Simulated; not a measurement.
## CdTe: single-point calculation

CdTe (F-43m, 2 atoms in the cell), computed with DFT, PBE, plane waves, PAW, no spin polarisation.

The structure was built on a prototype by a generator; it need not be a known phase. Some settings of this run were made unusual or wrong on purpose. Figures and captions count atoms from 1; the log counts them from 0 in places.

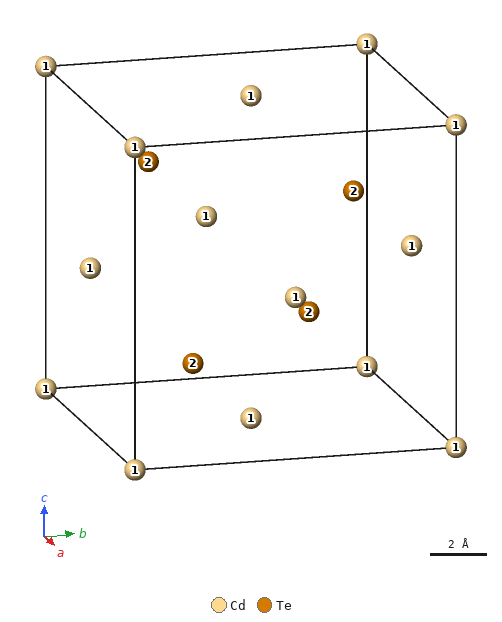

*The structure (ball-and-stick view of the cell 4 times as large as that of the calculation, set on its symmetry axes, seen slightly off an axis; atoms are numbered from 1 in the order of the input). An atom can appear more than once, as a periodic image.*

The input:
```yaml
crystal:
  lattice:
    - [0.0, 6.05656969, 6.05656969]
    - [6.05656969, 0.0, 6.05656969]
    - [6.05656969, 6.05656969, 0.0]
  atoms:
    - { symbol: Cd, position: [0.0, 0.0, 0.0] }
    - { symbol: Te, position: [0.25, 0.25, 0.25] }
basis:
  ecutwfc: 420
  ecutrho_ratio: 4
kpoints:
  mp_grid: { grid: [6, 6, 6] }
hamiltonian:
  xc: pbe
scf:
  occupations: { method: gaussian, width: 0.05 }
  max_iter: 60
output:
  forces: true
  stress: true
```

Machine: 4 threads of Arm Neoverse V2, 24 GiB of memory available, shared host.

Launch command:
```bash
dft run input.yaml --threads 4 --pin off --max-ram 8192MiB --backend cpu --events-out ev --progress --plain --runs-dir out
```

The program's output:
```
Engine: dft, aarch64-unknown-linux-gnu
Pseudopotentials: kind: paw
Pseudopotential: Cd, paw, valence charge 20, recommended cutoff 420 eV (normal), Cd.paw
Pseudopotential: Te, paw, valence charge 16, recommended cutoff 420 eV (normal), Te.paw
Functional definition: PBE
  parameter kappa = 0.804
  parameter beta = 0.06672455060314922
  exchange = pbe_x(kappa = kappa, mu = beta*pi^2/3)
  correlation = pbe_c(beta = beta)
Crystal: 2 atoms, lattice volume = 444.335 Å³
Basis set: ecut = 420 eV, 8657 PW (Γ), exchange–correlation on 120×120×120 points (8 copies of the dense FFT grid, shifted against one another)
Bands: 22, of which v1, the nominal top of the filled ones, is band 18 counted from 1 (17 counted from 0)
Symmetry: 24 space group operations
Space group: F-43m (ITA 216), of the structure as read, at distance tolerance 7.6e-5 Å
k-points: 16 of 216 (time reversal used)
Non-local potential: Cd, projectors of the file, l = 0: 3, l = 1: 2, l = 2: 2, l = 3: 1
Non-local potential: Te, projectors of the file, l = 0: 2, l = 1: 2, l = 2: 2, l = 3: 2
PAW form: soft (Blöchl's): semilocal exchange-correlation on the pseudo side does not see the compensation charge
PAW one-centre angular grid: Cd, 590 points (default); XC on 64 Gauss nodes
PAW one-centre angular grid: Te, 590 points (default); XC on 64 Gauss nodes
Initial density: superposition of atomic densities (neutral atoms: chi_scale 0, normalization atom), corrected by the library's trained network
Initial wavefunctions: pseudopotential atomic-orbital guess
Functional: x = pbe(κ = 0.804, μ = 0.2195149727645171), c = pbe(β = 0.06672455060314922)
SCF iter   1: F=—  HF=-15231.031160 eV  |F-HF|=—  |Δ(HF+E_count)|=         —  Δρ=1.17e-2  dr2=4.22e0  ethr=1.77e-3  ⟨swp⟩=6.8  Hψ=1717  notcnv=0
preconditioner: auto → LDOS  [insulator: Δε(μ)=0.104 eV  Ē_g=7.889 eV  σ=0.050 eV  W_gap=0.80  n_scr=50 (ndim 8)  ℏωp=7.5 eV  f_vac=0.668  D(μ)=3.02/eV (n_scr^D=14)  ε∞_Penn≈1.9  β→1.0]
SCF iter   2: F=—  HF=-15230.998263 eV  |F-HF|=—  |Δ(HF+E_count)|=   3.29e-2  Δρ=4.54e-3  dr2=5.27e-1  ethr=1.77e-3  ⟨swp⟩=3.4  Hψ=654  notcnv=0
SCF iter   3: F=—  HF=-15230.877803 eV  |F-HF|=—  |Δ(HF+E_count)|=   1.20e-1  Δρ=2.86e-3  dr2=2.12e-1  ethr=1.46e-3  ⟨swp⟩=3.0  Hψ=621  notcnv=0
SCF iter   4: F=—  HF=-15230.852984 eV  |F-HF|=—  |Δ(HF+E_count)|=   2.48e-2  Δρ=2.12e-3  dr2=1.42e-1  ethr=5.89e-4  ⟨swp⟩=1.0  Hψ=352  notcnv=0
SCF iter   5: F=—  HF=-15230.827673 eV  |F-HF|=—  |Δ(HF+E_count)|=   2.53e-2  Δρ=1.29e-3  dr2=5.21e-2  ethr=3.93e-4  ⟨swp⟩=2.6  Hψ=411  notcnv=0
SCF iter   6: F=—  HF=-15230.825118 eV  |F-HF|=—  |Δ(HF+E_count)|=   2.56e-3  Δρ=1.15e-3  dr2=4.14e-2  ethr=1.45e-4  ⟨swp⟩=1.0  Hψ=480  notcnv=0
SCF iter   7: F=—  HF=-15230.818786 eV  |F-HF|=—  |Δ(HF+E_count)|=   6.33e-3  Δρ=6.09e-4  dr2=1.18e-2  ethr=1.15e-4  ⟨swp⟩=1.0  Hψ=352  notcnv=0
SCF iter   8: F=—  HF=-15230.816730 eV  |F-HF|=—  |Δ(HF+E_count)|=   2.06e-3  Δρ=1.28e-4  dr2=4.86e-4  ethr=3.27e-5  ⟨swp⟩=1.4  Hψ=374  notcnv=0
SCF iter   9: F=—  HF=-15230.816668 eV  |F-HF|=—  |Δ(HF+E_count)|=   6.20e-5  Δρ=3.38e-5  dr2=3.42e-5  ethr=1.35e-6  ⟨swp⟩=1.1  Hψ=481  notcnv=0
SCF iter  10: F=—  HF=-15230.816719 eV  |F-HF|=—  |Δ(HF+E_count)|=   5.07e-5  Δρ=5.19e-6  dr2=3.52e-7  ethr=1.23e-9  ⟨swp⟩=4.0  Hψ=1384  notcnv=0
SCF iter  11: F=—  HF=-15230.816719 eV  |F-HF|=—  |Δ(HF+E_count)|=   1.55e-7  Δρ=5.58e-6  dr2=9.27e-7  ethr=9.78e-10  ⟨swp⟩=2.0  Hψ=401  notcnv=0  recentre
SCF iter  12: F=-15230.816719 eV  HF=-15230.816719 eV  |F-HF|=3.94e-9  |Δ(HF+E_count)|=   1.45e-7  Δρ=5.06e-7  dr2=4.64e-9  ethr=9.78e-10  ⟨swp⟩=3.0  Hψ=1142  notcnv=0
SCF 1 converged in 12 iterations: F = -15230.816719 eV  dr2 = 4.64e-9
  greatest PAW one-centre occupation: 1.000 electrons in one spin orbital (limit 2), on the Cd atom at site 0 (counted from 0), in its partial waves of l = 0
```

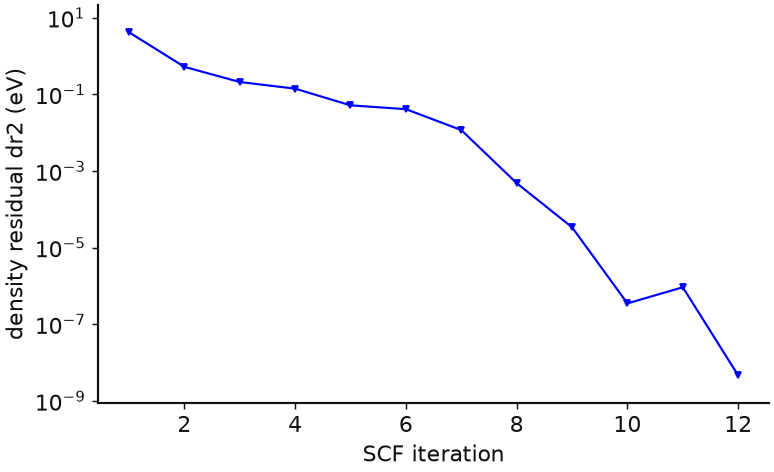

*Convergence of the self-consistent field: density residual dr2 against the SCF iteration.*

The residual comes down, with one marked jump up, by a factor of about 2.5, at step 11.

```
SCF converged after 12 iterations
Free energy (F): -15230.816719 eV
Harris-Foulkes:  -15230.816719 eV  (|F-HF|=3.94e-9)
Internal energy: -15230.778565 eV  (E = F + TS)
E sigma→0 (E₀):  -15230.797642 eV
Entropy (-TS):   -0.038154 eV (-19.077 meV/atom)
Fermi energy:    -3.614930 eV
--- Per-component energies (eV) ---
  E_band       = -1149.268718
  E_kinetic    = 683.098698
  E_local      = -8688.075490  (includes V_loc(G=0)·N_el)
  E_nonlocal   = -278.126977
  E_hartree    = 4186.819057
  E_xc         = -295.847775
  E_vxc        = -318.297316  (∫ρ·V_xc dr)
  E_paw        = -8745.883941  (= ΣΔE_a)
  E_vpaw       = -921.506432  (= ΣTr[D̂ρ^β])
  E_aug_tail   = -0.000172  (compensation charges beyond the density's cutoff)
  E_ewald      = -2092.761966
  E_smearing   = -0.038154  (= −TS)
  E_closure    = 0.000000  (closes the sum)
  Σ components = -15230.816719   (vs F -15230.816719, Δ=0.00e0)
--- Forces (eV/Å), atoms counted from 1 ---
  atom   1  Cd     0.00000000    -0.00000000     0.00000000
  atom   2  Te    -0.00000000     0.00000000     0.00000000
  max |Σ_I F_I| component: 5.13e-18 eV/Å
--- Stress (GPa, compression-positive) ---
       -0.225270      -0.000000      -0.000000
       -0.000000      -0.225270       0.000000
       -0.000000       0.000000      -0.225270
  P = ⅓ Tr σ = -0.2253 GPa (-2.253 kbar)
```

Outcome:

- outcome: converged
- space group (tolerance 0.01 Å): F-43m (216)
- electrons treated: 36
- free energy: −15230.8167 eV
- Fermi energy: −3.615 eV
- pressure: −0.23 GPa
- largest force (length of the vector): under 0.001 eV/Å
- wall time: 3.1 s (CPU time 12 s)
- peak memory: 0.69 GiB

What went wrong:

The input was spoiled on purpose: a lattice typed in bohr (`crystal.lattice`). Numbers in bohr are read as ångström, so the cell is 1.89 times too large and the atoms hardly bond. The program still converged, but the numbers can't be taken as results for the intended system.
